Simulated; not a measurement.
## Ni: geometry relaxation

The run: geometry relaxation of Ni (Im-3m, 1 atom in the cell). Method and program: DFT, PBE, PAW with the program's default frozen-core files, scalar-relativistic, no spin polarisation.

The structure was built on a prototype by a generator; it need not be a known phase. It belongs to a series of runs on one base structure; here: cell relaxed at zero pressure. Figures and captions count atoms from 1; the log counts them from 0 in places.

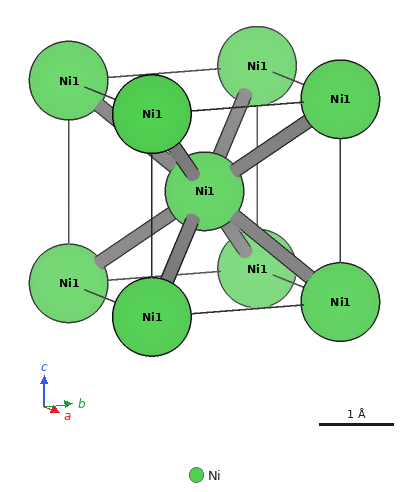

**Figure 1.** The input geometry (ball-and-stick view of the cell 2 times as large as that of the calculation, set on its symmetry axes, seen slightly off an axis; atoms are numbered from 1 in the order of the input). Near neighbours in the crystal (not all of them lie inside the picture): Ni has 8 Ni at 2.42 Å.

**Summary**

- outcome: converged
- space group (tolerance 0.01 Å): Im-3m (229)
- electrons treated: 18
- free energy: −5839.6387 eV
- Fermi energy: 17.894 eV
- pressure: 0.00 GPa
- final volume: 10.92 Å³
- largest force (length of the vector) at the end: under 0.001 eV/Å
- final cell: a = 2.421 Å, b = 2.421 Å, c = 2.421 Å, α = 109.47°, β = 109.47°, γ = 109.47°
- hardware: 1 thread of Arm Neoverse V1, 112 GiB of memory available, shared host
- wall time: 12 s
- peak memory: 0.34 GiB

**Notes**

The run has no spin polarisation, so a magnetic state may lie lower.

**Input file**
```yaml
crystal:
  lattice:
    - [-1.3966757866, 1.3966757866, 1.3966757866]
    - [1.3966757866, -1.3966757866, 1.3966757866]
    - [1.3966757866, 1.3966757866, -1.3966757866]
  atoms:
    - { symbol: Ni, position: [0.0, 0.0, 0.0] }
kpoints:
  mp_grid: { grid: [21, 21, 21] }
scf:
  occupations: { method: fermi_dirac, width: 0.1 }
hamiltonian:
  xc: pbe
  pseudopotentials: { kind: paw }
output:
  forces: true
  stress: true
  write_density: true
  write_potential: true
  elf: true
  volumetric_format: npy
relax:
  f_tol: 0.005
  max_steps: 40
  cell: {}
```

Launch command:
```bash
dft run input.yaml --threads 1 --pin off --max-ram 2048MiB --backend cpu --events-out ev --progress --plain --runs-dir out
```

**The program's output**
```
Engine: dft, aarch64-unknown-linux-gnu
Pseudopotentials: kind: paw
Pseudopotential: Ni, paw, valence charge 18, recommended cutoff 420 eV (normal), Ni.paw
Functional definition: PBE
  parameter kappa = 0.804
  parameter beta = 0.06672455060314922
  exchange = pbe_x(kappa = kappa, mu = beta*pi^2/3)
  correlation = pbe_c(beta = beta)
Crystal: 1 atoms, lattice volume = 10.898 Å³
Basis set: ecut = 420 eV, 201 PW (Γ), exchange–correlation on 36×36×36 points (8 copies of the dense FFT grid, shifted against one another)
Bands: 13, of which v1, the nominal top of the filled ones, is band 9 counted from 1 (8 counted from 0)
Symmetry: 48 space group operations
Space group: Im-3m (ITA 229), of the structure as read, at distance tolerance 2.2e-5 Å
k-points: 286 of 9261
Non-local potential: Ni, projectors of the file, l = 0: 3, l = 1: 2, l = 2: 3, l = 3: 1
PAW form: soft (Blöchl's): semilocal exchange-correlation on the pseudo side does not see the compensation charge
PAW one-centre angular grid: Ni, 590 points (default); XC on 64 Gauss nodes
Initial density: superposition of atomic densities (neutral atoms: chi_scale 0, normalization atom), corrected by the library's trained network
Initial wavefunctions: pseudopotential atomic-orbital guess
Functional: x = pbe(κ = 0.804, μ = 0.2195149727645171), c = pbe(β = 0.06672455060314922)
SCF iter   1: F=—  HF=-5839.638630 eV  |F-HF|=—  |Δ(HF+E_count)|=         —  Δρ=1.50e-3  dr2=6.49e-5  ethr=1.77e-3  ⟨swp⟩=5.1  Hψ=19557  notcnv=0
preconditioner: auto → none  [metal: Δε(μ)=0.004 eV  Ē_g=14.125 eV  σ=0.100 eV  W_gap=0.01  n_scr=0 (ndim 8)  ℏωp=35.6 eV  f_vac=0.000  D(μ)=2.06/eV (n_scr^D=42)]
SCF iter   2: F=—  HF=-5839.638643 eV  |F-HF|=—  |Δ(HF+E_count)|=   1.21e-5  Δρ=1.19e-3  dr2=6.54e-5  ethr=3.61e-7  ⟨swp⟩=2.2  Hψ=7974  notcnv=0
SCF iter   3: F=—  HF=-5839.638668 eV  |F-HF|=—  |Δ(HF+E_count)|=   2.59e-5  Δρ=2.80e-4  dr2=2.69e-6  ethr=3.61e-7  ⟨swp⟩=2.5  Hψ=5192  notcnv=0
SCF iter   4: F=—  HF=-5839.638672 eV  |F-HF|=—  |Δ(HF+E_count)|=   3.78e-6  Δρ=2.64e-4  dr2=4.06e-6  ethr=1.49e-8  ⟨swp⟩=2.4  Hψ=4979  notcnv=0
SCF iter   5: F=—  HF=-5839.638671 eV  |F-HF|=—  |Δ(HF+E_count)|=   8.42e-7  Δρ=6.54e-5  dr2=2.47e-7  ethr=1.49e-8  ⟨swp⟩=2.5  Hψ=5007  notcnv=0
SCF iter   6: F=-5839.638671 eV  HF=-5839.638671 eV  |F-HF|=5.43e-8  |Δ(HF+E_count)|=   3.81e-8  Δρ=3.04e-5  dr2=5.38e-8  ethr=5.56e-10  ⟨swp⟩=6.9  Hψ=19385  notcnv=0
SCF 1 converged in 6 iterations: F = -5839.638671 eV  dr2 = 5.38e-8
  greatest PAW one-centre occupation: 1.000 electrons in one spin orbital (limit 2), on the Ni atom at site 0 (counted from 0), in its partial waves of l = 1
relax step   1: F+E_penalty+E_count = -5839.63867132 eV  Δ(F+E_penalty+E_count) = +0.000e0 eV  max|allowed force component| = 0.000e0 eV/Å  Δτ_max = 0.0000 Å  P = +0.464 GPa  Ω = 10.898 Å³  (6 SCF iters, dr2 threshold 1.00e-7 eV, accepted)
Crystal: 1 atoms, lattice volume = 10.911 Å³
Initial density: handed on by an earlier stage of this run
Initial wavefunctions: those handed on with the density
iter 1 solved again at ethr=1.81e-8 eV; its pass at ethr=3.10e-3 eV (dr2=3.26e-6 eV) is discarded
SCF iter   1: F=—  HF=-5839.638694 eV  |F-HF|=—  |Δ(HF+E_count)|=         —  Δρ=2.30e-4  dr2=3.36e-6  ethr=1.81e-8  ⟨swp⟩=2.2  Hψ=23286  notcnv=0
preconditioner: auto → none  [metal: Δε(μ)=0.005 eV  Ē_g=14.117 eV  σ=0.100 eV  W_gap=0.01  n_scr=0 (ndim 8)  ℏωp=35.5 eV  f_vac=0.000  D(μ)=2.06/eV (n_scr^D=42)]
iter 2 did not close the SCF: its close was put off for the readings that it lacked (scf_convergence_deferred on its scf_iter line)
SCF iter   2: F=-5839.638694 eV  HF=-5839.638694 eV  |F-HF|=4.34e-8  |Δ(HF+E_count)|=   7.75e-8  Δρ=3.26e-5  dr2=7.21e-8  ethr=1.81e-8  ⟨swp⟩=1.5  Hψ=4287  notcnv=0
iter 3 did not close the SCF: its close was put off for the readings that it lacked (scf_convergence_deferred on its scf_iter line)
SCF iter   3: F=-5839.638694 eV  HF=-5839.638694 eV  |F-HF|=2.17e-9  |Δ(HF+E_count)|=   2.30e-8  Δρ=7.92e-6  dr2=3.63e-9  ethr=4.00e-10  ⟨swp⟩=1.1  Hψ=3883  notcnv=0
iter 4 did not close the SCF: its close was put off for the readings that it lacked (scf_convergence_deferred on its scf_iter line)
SCF iter   4: F=-5839.638694 eV  HF=-5839.638694 eV  |F-HF|=3.64e-12  |Δ(HF+E_count)|=   1.42e-9  Δρ=7.23e-7  dr2=1.60e-11  ethr=2.02e-11  ⟨swp⟩=2.0  Hψ=5345  notcnv=0
iter 5 did not close the SCF: its close was put off for the readings that it lacked (scf_convergence_deferred on its scf_iter line)
SCF iter   5: F=-5839.638694 eV  HF=-5839.638694 eV  |F-HF|=9.09e-13  |Δ(HF+E_count)|=  8.19e-12  Δρ=1.35e-7  dr2=9.33e-13  ethr=1.00e-12  ⟨swp⟩=1.1  Hψ=3763  notcnv=0
SCF iter   6: F=-5839.638694 eV  HF=-5839.638694 eV  |F-HF|=2.73e-12  |Δ(HF+E_count)|=    0.00e0  Δρ=9.00e-9  dr2=3.76e-15  ethr=1.00e-12  ⟨swp⟩=4.0  Hψ=14982  notcnv=0
SCF 2 converged in 6 iterations: F = -5839.638694 eV  dr2 = 3.76e-15
relax step   2: F+E_penalty+E_count = -5839.63869383 eV  Δ(F+E_penalty+E_count) = -2.251e-5 eV  max|allowed force component| = 0.000e0 eV/Å  Δτ_max = 0.0000 Å  P = +0.231 GPa  Ω = 10.911 Å³  energy of the carried Pulay correction = -5.068e-6 eV  (6 SCF iters, accepted)
Crystal: 1 atoms, lattice volume = 10.923 Å³
iter 1 solved again at ethr=1.38e-8 eV; its pass at ethr=3.10e-3 eV (dr2=2.48e-6 eV) is discarded
SCF iter   1: F=—  HF=-5839.638698 eV  |F-HF|=—  |Δ(HF+E_count)|=         —  Δρ=1.99e-4  dr2=2.54e-6  ethr=1.38e-8  ⟨swp⟩=2.1  Hψ=23372  notcnv=0
preconditioner: auto → none  [metal: Δε(μ)=0.005 eV  Ē_g=14.104 eV  σ=0.100 eV  W_gap=0.01  n_scr=0 (ndim 8)  ℏωp=35.5 eV  f_vac=0.000  D(μ)=2.06/eV (n_scr^D=42)]
iter 2 did not close the SCF: its close was put off for the readings that it lacked (scf_convergence_deferred on its scf_iter line)
SCF iter   2: F=-5839.638698 eV  HF=-5839.638698 eV  |F-HF|=3.92e-8  |Δ(HF+E_count)|=   2.24e-7  Δρ=3.02e-5  dr2=6.08e-8  ethr=1.38e-8  ⟨swp⟩=1.2  Hψ=3933  notcnv=0
iter 3 did not close the SCF: its close was put off for the readings that it lacked (scf_convergence_deferred on its scf_iter line)
SCF iter   3: F=-5839.638698 eV  HF=-5839.638698 eV  |F-HF|=2.07e-9  |Δ(HF+E_count)|=   2.22e-8  Δρ=7.45e-6  dr2=3.08e-9  ethr=3.38e-10  ⟨swp⟩=1.2  Hψ=3913  notcnv=0
iter 4 did not close the SCF: its close was put off for the readings that it lacked (scf_convergence_deferred on its scf_iter line)
SCF iter   4: F=-5839.638698 eV  HF=-5839.638698 eV  |F-HF|=4.55e-12  |Δ(HF+E_count)|=   1.30e-9  Δρ=8.46e-7  dr2=2.23e-11  ethr=1.71e-11  ⟨swp⟩=2.1  Hψ=5402  notcnv=0
iter 5 did not close the SCF: its close was put off for the readings that it lacked (scf_convergence_deferred on its scf_iter line)
SCF iter   5: F=-5839.638698 eV  HF=-5839.638698 eV  |F-HF|=1.82e-12  |Δ(HF+E_count)|=  6.37e-12  Δρ=1.59e-7  dr2=1.27e-12  ethr=1.00e-12  ⟨swp⟩=1.1  Hψ=3796  notcnv=0
SCF iter   6: F=-5839.638698 eV  HF=-5839.638698 eV  |F-HF|=9.09e-13  |Δ(HF+E_count)|=    0.00e0  Δρ=1.02e-8  dr2=5.52e-15  ethr=1.00e-12  ⟨swp⟩=4.0  Hψ=15121  notcnv=0
SCF 3 converged in 6 iterations: F = -5839.638698 eV  dr2 = 5.52e-15
relax step   3: F+E_penalty+E_count = -5839.63869807 eV  Δ(F+E_penalty+E_count) = -4.244e-6 eV  max|allowed force component| = 0.000e0 eV/Å  Δτ_max = 0.0000 Å  P = +0.004 GPa  Ω = 10.923 Å³  energy of the carried Pulay correction = -1.010e-5 eV  (6 SCF iters, accepted)
Initial wavefunctions: pseudopotential atomic-orbital guess (no wavefunctions were taken with the density)
iter 1 solved again at ethr=2.15e-7 eV; its pass at ethr=3.10e-3 eV (dr2=3.86e-5 eV) is discarded
SCF iter   1: F=—  HF=-5839.638707 eV  |F-HF|=—  |Δ(HF+E_count)|=         —  Δρ=3.70e-6  dr2=1.78e-10  ethr=2.15e-7  ⟨swp⟩=2.3  Hψ=27382  notcnv=0
eigensolver tolerance schedule: the retry pair's looser diagonalisation over-reported the residual by 217450.99 of it (diagonalisation noise at an unbounded share of the residual, at the tolerance the schedule requests for it); recorded, not acted on — ethr = c·dr2/N_el stays at c = 1.0e-1
preconditioner: auto → none  [metal: Δε(μ)=0.005 eV  Ē_g=14.103 eV  σ=0.100 eV  W_gap=0.01  n_scr=0 (ndim 8)  ℏωp=35.5 eV  f_vac=0.000  D(μ)=2.06/eV (n_scr^D=42)]
SCF iter   2: F=—  HF=-5839.638708 eV  |F-HF|=—  |Δ(HF+E_count)|=   5.11e-7  Δρ=3.56e-6  dr2=6.53e-10  ethr=1.00e-12  ⟨swp⟩=3.5  Hψ=9411  notcnv=0
SCF iter   3: F=—  HF=-5839.638708 eV  |F-HF|=—  |Δ(HF+E_count)|=  3.46e-11  Δρ=9.45e-7  dr2=4.51e-11  ethr=1.00e-12  ⟨swp⟩=2.0  Hψ=5155  notcnv=0
iter 4 did not close the SCF: its close was put off for the readings that it lacked (scf_convergence_deferred on its scf_iter line)
SCF iter   4: F=-5839.638708 eV  HF=-5839.638708 eV  |F-HF|=1.82e-12  |Δ(HF+E_count)|=  7.28e-12  Δρ=2.54e-7  dr2=3.33e-12  ethr=1.00e-12  ⟨swp⟩=1.1  Hψ=3840  notcnv=0
iter 5 did not close the SCF: its close was put off for the readings that it lacked (scf_convergence_deferred on its scf_iter line)
SCF iter   5: F=-5839.638708 eV  HF=-5839.638708 eV  |F-HF|=0.00e0  |Δ(HF+E_count)|=  1.82e-12  Δρ=3.65e-8  dr2=5.38e-14  ethr=1.00e-12  ⟨swp⟩=1.0  Hψ=3718  notcnv=0
iter 6 did not close the SCF: its close was put off for the readings that it lacked (scf_convergence_deferred on its scf_iter line)
SCF iter   6: F=-5839.638708 eV  HF=-5839.638708 eV  |F-HF|=2.73e-12  |Δ(HF+E_count)|=  9.09e-13  Δρ=8.96e-9  dr2=3.24e-15  ethr=1.00e-12  ⟨swp⟩=1.0  Hψ=3718  notcnv=0
iter 7 did not close the SCF: its close was put off for the readings that it lacked (scf_convergence_deferred on its scf_iter line)
SCF iter   7: F=-5839.638708 eV  HF=-5839.638708 eV  |F-HF|=9.09e-13  |Δ(HF+E_count)|=  1.82e-12  Δρ=2.73e-9  dr2=3.28e-16  ethr=1.00e-12  ⟨swp⟩=1.0  Hψ=3718  notcnv=0
SCF iter   8: F=-5839.638708 eV  HF=-5839.638708 eV  |F-HF|=9.09e-13  |Δ(HF+E_count)|=    0.00e0  Δρ=1.70e-10  dr2=7.52e-19  ethr=1.00e-12  ⟨swp⟩=2.1  Hψ=11177  notcnv=0
SCF 4 converged in 8 iterations: F = -5839.638708 eV  dr2 = 7.52e-19
relax step   4: F+E_penalty+E_count = -5839.63870761 eV  Δ(F+E_penalty+E_count) = -9.534e-6 eV  max|allowed force component| = 0.000e0 eV/Å  Δτ_max = 0.0000 Å  P = +0.002 GPa  Ω = 10.923 Å³  stress off target by 1.98e-3 GPa  SCF on the basis re-selected at this cell (its energy is not comparable with the rows above)  (8 SCF iters)
```

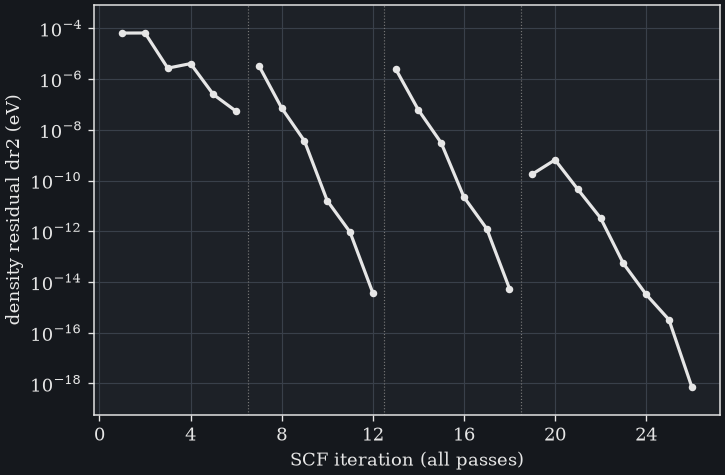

**Figure 2.** Convergence of the self-consistent field: density residual dr2 against the SCF iteration. The dotted lines part the SCF passes of the relaxation: geometry steps, rejected trials and re-solves on a re-selected basis. The passes take 6, 6, 6 and 8 iterations.

```
basis re-selected at this cell: Δ(F+E_penalty+E_count) = -9.534e-6 eV, ΔP = -0.002 GPa vs the last step (what re-selecting the basis moved, of the pressure what is left beyond the Pulay correction that the steps carried, after the strain that the cell walked since its last selection, with what the two solves' SCF thresholds leave and, on support functions, any second-order correction that the steps lacked; it is no measure of the basis error at this ecutwfc). This SCF's stress stands 1.98e-3 GPa from its target on what of the cell is left free (relax.cell.stress_tol is 5.00e-2 GPa) and its largest allowed force component is 0.00e0 eV/Å (relax.f_tol is 5.00e-3 eV/Å): within both
SCF converged after 8 iterations
Free energy (F): -5839.638708 eV
Harris-Foulkes:  -5839.638708 eV  (|F-HF|=9.09e-13)
Internal energy: -5839.569618 eV  (E = F + TS)
E sigma→0 (E₀):  -5839.604163 eV
Entropy (-TS):   -0.069090 eV (-69.090 meV/atom)
Fermi energy:    17.894444 eV
--- Per-component energies (eV) ---
  E_band       = -284.475519
  E_kinetic    = 282.422905
  E_local      = -3445.552412  (includes V_loc(G=0)·N_el)
  E_nonlocal   = 636.495386
  E_hartree    = 1438.915826
  E_xc         = -84.688184
  E_vxc        = -109.199593  (∫ρ·V_xc dr)
  E_paw        = -1630.382784  (= ΣΔE_a)
  E_vpaw       = -526.473939  (= ΣTr[D̂ρ^β])
  E_aug_tail   = 0.000483  (compensation charges beyond the density's cutoff)
  E_ewald      = -3036.780837
  E_smearing   = -0.069090  (= −TS)
  E_closure    = 0.000000  (closes the sum)
  Σ components = -5839.638708   (vs F -5839.638708, Δ=0.00e0)
--- Forces (eV/Å), atoms counted from 1 ---
  atom   1  Ni     0.00000000    -0.00000000     0.00000000
  max |Σ_I F_I| component: 3.13e-32 eV/Å
--- Stress (GPa, compression-positive) ---
        0.001983       0.000000       0.000000
       -0.000000       0.001983       0.000000
        0.000000       0.000000       0.001983
  P = ⅓ Tr σ = 0.0020 GPa (0.020 kbar)
--- Band table (eV; the first three rows and the last of 286) ---
  k-point 0: bands = ["-85.0814", "-45.3487", "-45.3487", "-45.3487", "8.9815", "15.9875", "15.9875", "15.9875", "17.3200", "17.3200", "44.0894", "44.0894", "44.0894"]
  k-point 1: bands = ["-85.0805", "-45.3537", "-45.3504", "-45.3486", "9.0755", "15.9652", "15.9858", "16.0311", "17.2972", "17.3218", "43.2830", "43.9158", "43.9528"]
  k-point 2: bands = ["-85.0782", "-45.3684", "-45.3555", "-45.3485", "9.3544", "15.9007", "15.9765", "16.1594", "17.2380", "17.3273", "41.4012", "43.3120", "43.6121"]
  k-point 285: bands = ["-85.0169", "-45.5150", "-45.5142", "-45.5142", "13.9416", "13.9453", "18.0218", "18.0218", "18.0448", "27.2583", "27.7315", "27.7315", "33.5449"]
--- Relaxed structure (3 steps of the walk, 3 accepted, 1 SCFs on fresh bases) ---
  F+E_penalty+E_count = -5839.63870761 eV   max|allowed force component| = 0.000e0 eV/Å   (the final SCF, on the basis selected at the relaxed cell)
  cell:  # Å, volume = 10.9235 Å³
    - [-1.3977621757346421, 1.3977621757346421, 1.3977621757346421]
    - [1.3977621757346421, -1.3977621757346421, 1.3977621757346421]
    - [1.3977621757346421, 1.3977621757346421, -1.3977621757346421]
  atoms:
    - { symbol: Ni, position: [0.0, 0.0, 0.0] }
```

**File rho_z.tsv**
```
# z_ang	rho[e/angstrom^3]
# format = dft-planar-average/11
# lattice	-1.397762176	1.397762176	1.397762176
# lattice	1.397762176	-1.397762176	1.397762176
# lattice	1.397762176	1.397762176	-1.397762176
# sites	1
# site	28	0.000000000	0.000000000	0.000000000
0.000000	4.430759e0
0.134500	4.039998e0
0.268999	3.098346e0
0.403499	2.070176e0
0.537999	1.276509e0
0.672499	7.809868e-1
0.806998	5.092007e-1
0.941498	3.736020e-1
1.075998	3.158038e-1
1.210498	3.009534e-1
1.344997	3.158038e-1
1.479497	3.736020e-1
1.613997	5.092007e-1
1.748496	7.809868e-1
1.882996	1.276509e0
2.017496	2.070176e0
2.151996	3.098346e0
2.286495	4.039998e0
```

**Trajectory as extended XYZ (Å, eV, eV/Å), 4 frames, from step=1 to step=4**
```
1
Lattice="-1.3967 1.3967 1.3967 1.3967 -1.3967 1.3967 1.3967 1.3967 -1.3967" Properties=species:S:1:pos:R:3:forces:R:3 step=1 energy=-5839.63867 pressure_GPa=0.46
Ni    0.0000    0.0000    0.0000    0.0000   0.0000   0.0000
1
Lattice="-1.3972 1.3972 1.3972 1.3972 -1.3972 1.3972 1.3972 1.3972 -1.3972" Properties=species:S:1:pos:R:3:forces:R:3 step=2 energy=-5839.63869 pressure_GPa=0.23
Ni    0.0000    0.0000    0.0000    0.0000   0.0000   0.0000
1
Lattice="-1.3978 1.3978 1.3978 1.3978 -1.3978 1.3978 1.3978 1.3978 -1.3978" Properties=species:S:1:pos:R:3:forces:R:3 step=3 energy=-5839.63870 pressure_GPa=0.00
Ni    0.0000    0.0000    0.0000    0.0000   0.0000   0.0000
1
Lattice="-1.3978 1.3978 1.3978 1.3978 -1.3978 1.3978 1.3978 1.3978 -1.3978" Properties=species:S:1:pos:R:3:forces:R:3 step=4 energy=-5839.63871 pressure_GPa=0.00
Ni    0.0000    0.0000    0.0000    0.0000   0.0000   0.0000
```

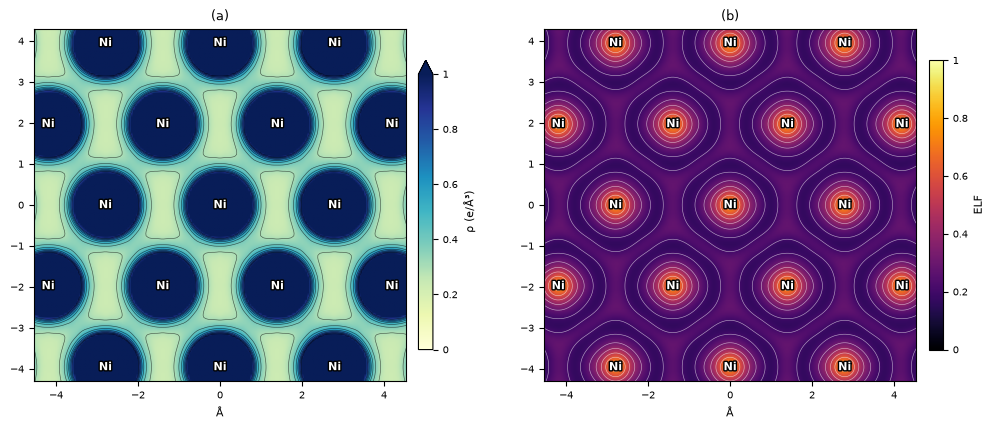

**Figure 3.** (a) valence charge density (pseudo); (b) electron localisation function on the (011) plane of the conventional cell. The section cuts through Ni sites. Ni–Ni (2.42 Å): ρ is about 0.35 e/Å³ halfway; the ELF is about 0.25 at the midpoint; no localised pair between them. Away from the nuclei the density in this plane falls to 0.23 e/Å³ at its lowest. The strong features right at Ni lie inside the PAW spheres (semicore, d or f shells) and say nothing about bonding. The fields are those of the smooth PAW valence density.

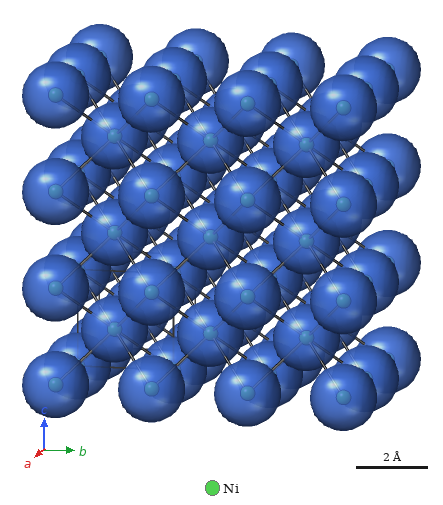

**Figure 4.** Isosurface of the valence charge density (pseudo) at 0.5 e/Å³ (blue), seen slightly off an axis. Sticks mark near contacts. The outline is the cell set on symmetry axes. At this value the density breaks into separate islands; it holds about 90 % of the electrons treated as valence (semicore included). It is pinched off along the Ni–Ni (2.42 Å) contacts. On the grid the lowest density along these lines, outside the cores, is 0.34 e/Å³ (Ni–Ni, 2.42 Å).
